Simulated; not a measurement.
Geometry relaxation of Ge8Se13 (part 1 of 2)

The run: geometry relaxation of Ge8Se13 (P1, 21 atoms in the cell). Method and program: DFT PBE, scalar-relativistic, plane waves, PAW, no spin polarisation.

The structure was built on a prototype by a generator; it need not be a known phase. It belongs to a series of runs on one base structure; here: 3 of 16 Se atoms taken out at random, relaxed further on a centred mesh.

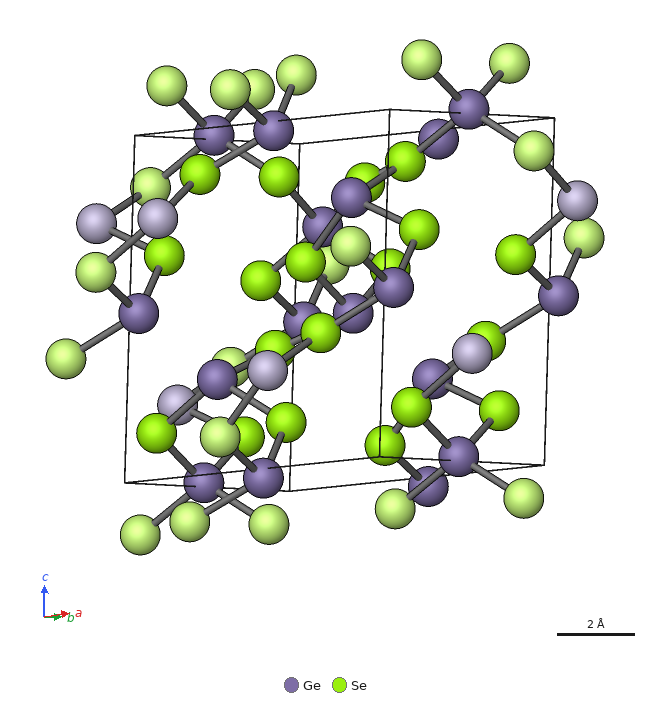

Fig. 1: The input geometry (ball-and-stick view of the cell of the calculation, seen at an oblique angle; neighbours outside the cell are drawn fainter). An atom can appear more than once, as a periodic image. Near neighbours in the periodic cell (some may lie outside the picture): Ge has 3 Se at 2.40 to 2.46 Å; Ge has 4 Se at 2.37 to 2.40 Å; Se has 2 Ge at 2.37 to 2.46 Å.

**Input file**
```yaml
crystal:
  lattice:
    - [-6.2054443723, 5.5685409515, -0.2401783186]
    - [6.2050669177, 5.5681634969, -0.2400777472]
    - [-7.99911e-05, 0.3819795153, -9.0702950711]
  atoms:
    - { symbol: Ge, position: [0.522871354, 0.0353292134, 0.9753313691] }
    - { symbol: Ge, position: [0.022275301, 0.0212507231, 0.486385963] }
    - { symbol: Ge, position: [0.9941954775, 0.4888563595, 0.0127599091] }
    - { symbol: Ge, position: [0.5305033735, 0.5376476156, 0.4613844464] }
    - { symbol: Ge, position: [0.2112036825, 0.2181364834, 0.2871554562] }
    - { symbol: Ge, position: [0.713110972, 0.2256356094, 0.7732007145] }
    - { symbol: Ge, position: [0.7275495984, 0.7262266351, 0.2622031539] }
    - { symbol: Ge, position: [0.2594566979, 0.7546703314, 0.7356785486] }
    - { symbol: Se, position: [0.25956228, 0.4891843597, 0.3741525313] }
    - { symbol: Se, position: [0.7523070383, 0.4854601979, 0.880551561] }
    - { symbol: Se, position: [0.7660579442, 0.9825620032, 0.3741560872] }
    - { symbol: Se, position: [0.263035614, 0.9965763595, 0.8680869083] }
    - { symbol: Se, position: [0.5054411204, 0.278098164, 0.6043826362] }
    - { symbol: Se, position: [0.9668910505, 0.2361789219, 0.1511207984] }
    - { symbol: Se, position: [0.0223108148, 0.7542888325, 0.5985595575] }
    - { symbol: Se, position: [0.5233473844, 0.7652201851, 0.0871023174] }
    - { symbol: Se, position: [0.2457216102, 0.5031906931, 0.8742574589] }
    - { symbol: Se, position: [0.4708666916, 0.2427452681, 0.1445319492] }
    - { symbol: Se, position: [0.9831492113, 0.2259943561, 0.6608200671] }
    - { symbol: Se, position: [0.9946659568, 0.7255412581, 0.1505632149] }
    - { symbol: Se, position: [0.5118708196, 0.7824348433, 0.5967347842] }
  symmetry: { detect: false }
basis:
  ecutwfc: 420
kpoints:
  mp_grid: { grid: [3, 3, 3] }
hamiltonian:
  xc: pbe
scf:
  occupations: { method: gaussian, width: 0.1 }
  lower_state_search: "off"
output:
  forces: true
  stress: true
  eigenvalues: true
relax:
  adjacent_minimum: "off"
  f_tol: 0.04
  max_steps: 25
  cell: { stress_tol: 0.3 }
```

Hardware: 4 threads of Intel Xeon @ 2.90GHz (Ice Lake), 32 GiB of memory available, shared host.

Run as:
```bash
dft run input.yaml --threads 4 --pin off --max-ram 9216MiB --backend cpu --events-out ev --progress --plain --runs-dir out
```

**Output**
```
Engine: dft, x86_64-unknown-linux-gnu
Pseudopotentials: kind: paw
Pseudopotential: Ge, paw, valence charge 14, recommended cutoff 420 eV (normal), Ge.paw
Pseudopotential: Se, paw, valence charge 16, recommended cutoff 420 eV (normal), Se.paw
Functional definition: PBE
  parameter kappa = 0.804
  parameter beta = 0.06672455060314922
  exchange = pbe_x(kappa = kappa, mu = beta*pi^2/3)
  correlation = pbe_c(beta = beta)
Crystal: 21 atoms, lattice volume = 625.674 Å³
Basis set: ecut = 420 eV, 12199 PW (Γ), exchange–correlation on 120×120×128 points (8 copies of the dense FFT grid, shifted against one another)
Bands: 192, of which v1, the nominal top of the filled ones, is band 160 counted from 1 (159 counted from 0)
Symmetry: 1 space group operations
k-points: 14 of 27 (time reversal used)
Non-local potential: Ge, projectors of the file, l = 0: 2, l = 1: 2, l = 2: 3, l = 3: 1
Non-local potential: Se, projectors of the file, l = 0: 2, l = 1: 2, l = 2: 3, l = 3: 1
PAW form: soft (Blöchl's): semilocal exchange-correlation on the pseudo side does not see the compensation charge
PAW one-centre angular grid: Ge, 590 points (default); XC on 64 Gauss nodes
PAW one-centre angular grid: Se, 590 points (default); XC on 64 Gauss nodes
Initial density: superposition of atomic densities (neutral atoms: chi_scale 0, normalization atom), corrected by the library's trained network
Initial wavefunctions: pseudopotential atomic-orbital guess
Functional: x = pbe(κ = 0.804, μ = 0.2195149727645171), c = pbe(β = 0.06672455060314922)
SCF iter   1: F=—  HF=-105461.044890 eV  |F-HF|=—  |Δ(HF+E_count)|=         —  Δρ=2.43e-3  dr2=6.58e-2  ethr=1.77e-3  ⟨swp⟩=5.9  Hψ=9652  notcnv=0  defer=8
preconditioner: auto → Resta (q_TF=auto, 2.440 Å⁻¹)  ε∞=3.6  [insulator: Δε(μ)=0.619 eV  Ē_g=9.574 eV  σ=0.100 eV  W_gap=1.00  n_scr=152 (ndim 8)  ℏωp=15.6 eV  f_vac=0.184  D(μ)=0.00/eV (n_scr^D=0)  ε∞_Penn≈3.6]
SCF iter   2: F=—  HF=-105461.028590 eV  |F-HF|=—  |Δ(HF+E_count)|=   1.63e-2  Δρ=1.20e-3  dr2=1.19e-2  ethr=2.06e-5  ⟨swp⟩=2.0  Hψ=3119  notcnv=0  defer=26
SCF iter   3: F=—  HF=-105461.027552 eV  |F-HF|=—  |Δ(HF+E_count)|=   1.04e-3  Δρ=3.67e-4  dr2=1.05e-3  ethr=3.71e-6  ⟨swp⟩=2.0  Hψ=4569  notcnv=0  defer=26
SCF iter   4: F=—  HF=-105461.027451 eV  |F-HF|=—  |Δ(HF+E_count)|=   1.01e-4  Δρ=1.48e-4  dr2=1.96e-4  ethr=3.28e-7  ⟨swp⟩=2.0  Hψ=4569  notcnv=0  defer=26
SCF iter   5: F=—  HF=-105461.027533 eV  |F-HF|=—  |Δ(HF+E_count)|=   8.21e-5  Δρ=5.43e-5  dr2=2.79e-5  ethr=6.12e-8  ⟨swp⟩=2.0  Hψ=3659  notcnv=0  defer=26
SCF iter   6: F=—  HF=-105461.027541 eV  |F-HF|=—  |Δ(HF+E_count)|=   8.16e-6  Δρ=2.07e-5  dr2=4.67e-6  ethr=8.73e-9  ⟨swp⟩=2.0  Hψ=4429  notcnv=0  defer=26
SCF iter   7: F=—  HF=-105461.027545 eV  |F-HF|=—  |Δ(HF+E_count)|=   3.25e-6  Δρ=7.83e-6  dr2=6.64e-7  ethr=1.46e-9  ⟨swp⟩=2.0  Hψ=4530  notcnv=0  defer=26
SCF iter   8: F=—  HF=-105461.027545 eV  |F-HF|=—  |Δ(HF+E_count)|=   8.27e-7  Δρ=2.96e-6  dr2=1.23e-7  ethr=3.13e-11  ⟨swp⟩=9.6  Hψ=12716  notcnv=0
SCF iter   9: F=-105461.027546 eV  HF=-105461.027546 eV  |F-HF|=1.86e-8  |Δ(HF+E_count)|=   6.08e-8  Δρ=1.28e-6  dr2=1.57e-8  ethr=3.13e-11  ⟨swp⟩=4.2  Hψ=9620  notcnv=0
SCF 1 converged in 9 iterations: F = -105461.027546 eV  dr2 = 1.57e-8
  greatest PAW one-centre occupation: 1.000 electrons in one spin orbital (limit 2), on the Se atom at site 20 (counted from 0), in its partial waves of l = 2
relax step   1: F+E_penalty+E_count = -105461.02754554 eV  Δ(F+E_penalty+E_count) = +0.000e0 eV  max|allowed force component| = 3.393e-2 eV/Å  Δτ_max = 0.0000 Å  P = +0.039 GPa  Ω = 625.674 Å³  (9 SCF iters, dr2 threshold 1.00e-7 eV, accepted)
Initial density: handed on by an earlier stage of this run
Initial wavefunctions: pseudopotential atomic-orbital guess (no wavefunctions were taken with the density)
iter 1 solved again at ethr=6.71e-8 eV; its pass at ethr=3.10e-3 eV (dr2=2.15e-4 eV) is discarded
SCF iter   1: F=—  HF=-105461.027562 eV  |F-HF|=—  |Δ(HF+E_count)|=         —  Δρ=1.50e-6  dr2=1.75e-8  ethr=6.71e-8  ⟨swp⟩=3.0  Hψ=15596  notcnv=0
eigensolver tolerance schedule: the retry pair's looser diagonalisation over-reported the residual by 12250.32 of it (diagonalisation noise at 0.36 of the residual, at the tolerance the schedule requests for it); recorded, not acted on — ethr = c·dr2/N_el stays at c = 1.0e-1
preconditioner: auto → Resta (q_TF=auto, 2.440 Å⁻¹)  ε∞=3.7  [insulator: Δε(μ)=0.532 eV  Ē_g=9.564 eV  σ=0.100 eV  W_gap=1.00  n_scr=152 (ndim 8)  ℏωp=15.6 eV  f_vac=0.183  D(μ)=0.00/eV (n_scr^D=0)  ε∞_Penn≈3.7]
SCF iter   2: F=—  HF=-105461.027546 eV  |F-HF|=—  |Δ(HF+E_count)|=   1.60e-5  Δρ=8.36e-7  dr2=6.26e-9  ethr=2.36e-12  ⟨swp⟩=4.6  Hψ=13029  notcnv=0
SCF iter   3: F=-105461.027546 eV  HF=-105461.027546 eV  |F-HF|=7.22e-9  |Δ(HF+E_count)|=   7.45e-9  Δρ=5.28e-7  dr2=2.99e-9  ethr=1.96e-12  ⟨swp⟩=2.0  Hψ=7953  notcnv=0
SCF 2 converged in 3 iterations: F = -105461.027546 eV  dr2 = 2.99e-9
relax step   2: F+E_penalty+E_count = -105461.02754555 eV  Δ(F+E_penalty+E_count) = -8.324e-9 eV  max|allowed force component| = 3.392e-2 eV/Å  Δτ_max = 0.0000 Å  P = +0.039 GPa  Ω = 625.674 Å³  stress off target by 7.46e-2 GPa  SCF on the basis re-selected at this cell (its energy is not comparable with the rows above)  (3 SCF iters)
```

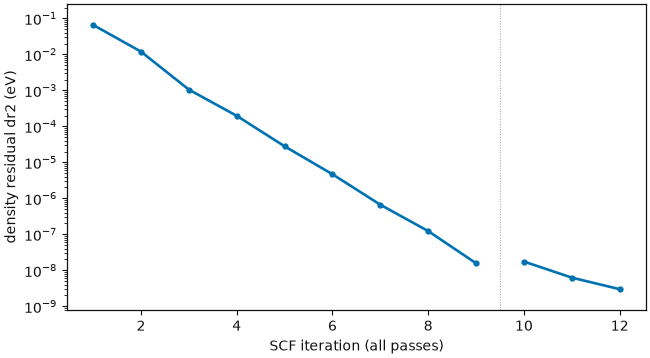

Fig. 2: Convergence of the self-consistent field: density residual dr2 against the SCF iteration. The dotted lines part the SCF passes of the relaxation: geometry steps, rejected trials and re-solves on a re-selected basis. The passes take 9 and 3 iterations.

```
basis re-selected at this cell: Δ(F+E_penalty+E_count) = -8.324e-9 eV, ΔP = +0.000 GPa vs the last step (what re-selecting the basis moved, of the pressure what is left beyond the Pulay correction that the steps carried, after the strain that the cell walked since its last selection, with what the two solves' SCF thresholds leave and, on support functions, any second-order correction that the steps lacked; it is no measure of the basis error at this ecutwfc). This SCF's stress stands 7.46e-2 GPa from its target on what of the cell is left free (relax.cell.stress_tol is 3.00e-1 GPa) and its largest allowed force component is 3.39e-2 eV/Å (relax.f_tol is 4.00e-2 eV/Å): within both
SCF converged after 3 iterations
Free energy (F): -105461.027546 eV
Harris-Foulkes:  -105461.027546 eV  (|F-HF|=7.22e-9)
Internal energy: -105461.027538 eV  (E = F + TS)
E sigma→0 (E₀):  -105461.027542 eV
Entropy (-TS):   -0.000007 eV (-0.000 meV/atom)
Fermi energy:    5.440780 eV
--- Per-component energies (eV) ---
  E_band       = -7077.239405
  E_kinetic    = 2409.963404
  E_local      = -59309.551326  (includes V_loc(G=0)·N_el)
  E_nonlocal   = -4393.946291
  E_hartree    = 27824.706395
  E_xc         = -1947.343377
  E_vxc        = -1776.356591  (∫ρ·V_xc dr)
  E_paw        = -41006.132218  (= ΣΔE_a)
  E_vpaw       = 343.243615  (= ΣTr[D̂ρ^β])
  E_aug_tail   = -0.005077  (compensation charges beyond the density's cutoff)
  E_ewald      = -29038.719048
  E_smearing   = -0.000007  (= −TS)
  E_closure    = -0.000000  (closes the sum)
  Σ components = -105461.027546   (vs F -105461.027546, Δ=0.00e0)
--- Forces (eV/Å), atoms counted from 1 ---
  atom   1  Ge     0.00315314     0.00831809    -0.00447064
  atom   2  Ge     0.01122852     0.01204435     0.00484524
  atom   3  Ge     0.00150146    -0.01071523    -0.00152152
  atom   4  Ge     0.02022675     0.00148094     0.00916530
  atom   5  Ge     0.01903337    -0.00738115    -0.01032217
  atom   6  Ge     0.00150403    -0.00412117     0.00456020
  atom   7  Ge     0.01115978    -0.00893927     0.00104218
  atom   8  Ge     0.00030962     0.01429708    -0.00181991
  atom   9  Se    -0.00364938     0.00019985    -0.00080411
  atom  10  Se    -0.00624713     0.00651906    -0.00964493
  atom  11  Se    -0.02321725     0.00192855    -0.00100811
  atom  12  Se    -0.01170807    -0.00931888     0.01303559
  atom  13  Se    -0.00617158     0.01985129    -0.00517502
  atom  14  Se     0.00687026     0.03132688     0.00604929
  atom  15  Se    -0.01341227    -0.00214588    -0.00123750
  atom  16  Se    -0.00483904     0.00380700     0.00649449
  atom  17  Se     0.00772756     0.00071230     0.00170150
  atom  18  Se    -0.00696858    -0.01551917     0.00616102
  atom  19  Se    -0.00293741    -0.00925036    -0.00866484
  atom  20  Se    -0.01098993     0.00082304    -0.00024329
  atom  21  Se     0.00743085    -0.03391668    -0.00814284
  max |Σ_I F_I| component: 4.70e-6 eV/Å
--- Stress (GPa, compression-positive) ---
        0.051855       0.000083      -0.000273
        0.000083       0.062946       0.028919
       -0.000273       0.028919       0.003192
  P = ⅓ Tr σ = 0.0393 GPa (0.393 kbar)
--- Band table (eV; the first three rows and the last of 14) ---
  k-point 0: bands = ["-42.2154", "-42.2102", "-42.2076", "-42.2073", "-42.2045", "-42.2041", "-42.1725", "-42.1720", "-42.1638", "-42.1634", "-42.1567", "-42.1559", "-42.1541", "-42.1539", "-42.1535", "-42.1532", "-42.1416", "-42.1401", "-42.1397", "-42.1392", "-42.1339", "-42.1335", "-42.1071", "-42.0969", "-42.0960", "-42.0907", "-42.0897", "-42.0554", "-42.0552", "-42.0432", "-42.0318", "-42.0313", "-42.0260", "-42.0213", "-42.0212", "-42.0197", "-42.0061", "-42.0057", "-41.9970", "-41.9964",
      "-41.9900", "-41.9745", "-41.9735", "-41.9732", "-41.9714", "-41.9712", "-41.9588", "-41.9585", "-41.9583", "-41.9577", "-41.9446", "-41.9441", "-41.9439", "-41.9426", "-41.9342", "-41.9337", "-41.9294", "-41.9290", "-41.9102", "-41.9029", "-41.9025", "-41.8988", "-41.8978", "-41.8724", "-41.8716", "-19.6786", "-19.6752", "-19.6743", "-19.6729", "-19.6708", "-19.6687", "-19.6668", "-19.6639", "-19.6560", "-19.6527", "-19.6507", "-19.6478", "-19.6454", "-19.6425", "-19.6408",
      "-19.6371", "-19.6360", "-19.6353", "-19.6339", "-19.6328", "-19.6311", "-19.6285", "-19.6273", "-19.6256", "-19.6243", "-19.6239", "-19.6227", "-19.6178", "-19.6078", "-19.6068", "-19.6040", "-19.6001", "-19.5993", "-19.5895", "-19.5882", "-19.5802", "-19.5689", "-19.5563", "-19.5556", "-19.5366", "-8.9008", "-8.1363", "-8.0405", "-8.0036", "-7.9342", "-7.7858", "-7.6967", "-7.3608", "-7.2241", "-7.2043", "-7.1078", "-7.0882", "-6.7613", "-3.6801", "-3.6390",
      "-3.3900", "-2.9249", "-2.3269", "-1.5849", "-1.5400", "-1.5226", "0.4847", "0.9119", "0.9323", "1.2372", "1.3566", "1.4385", "1.5137", "1.6626", "2.0231", "2.0510", "2.0907", "2.2011", "2.5506", "2.6450", "2.7205", "2.9328", "2.9792", "3.0717", "3.0820", "3.1423", "3.2041", "3.4001", "3.6053", "3.8680", "4.0858", "4.2307", "4.2521", "4.4210", "4.4362", "4.4476", "4.5777", "4.7187", "4.7401", "5.0829",
      "5.6959", "6.1055", "6.6212", "6.6758", "7.1185", "7.1892", "7.4057", "7.5938", "7.6324", "7.9506", "8.0707", "8.3977", "8.6247", "8.8027", "9.0090", "9.1354", "9.3227", "9.3238", "9.4808", "9.5137", "10.0351", "10.1078", "10.1180", "10.6408", "10.6710", "11.1109", "11.1288", "11.5901", "11.6851", "11.7041", "11.8663", "11.9845"]
```

Time and hardware: the PBE cell relaxation behind this (21 atoms in its input) needed 84 s of wall time on 4 threads of Intel Xeon Platinum 8375C (Ice Lake). The machine was shared, and the program was a development build.
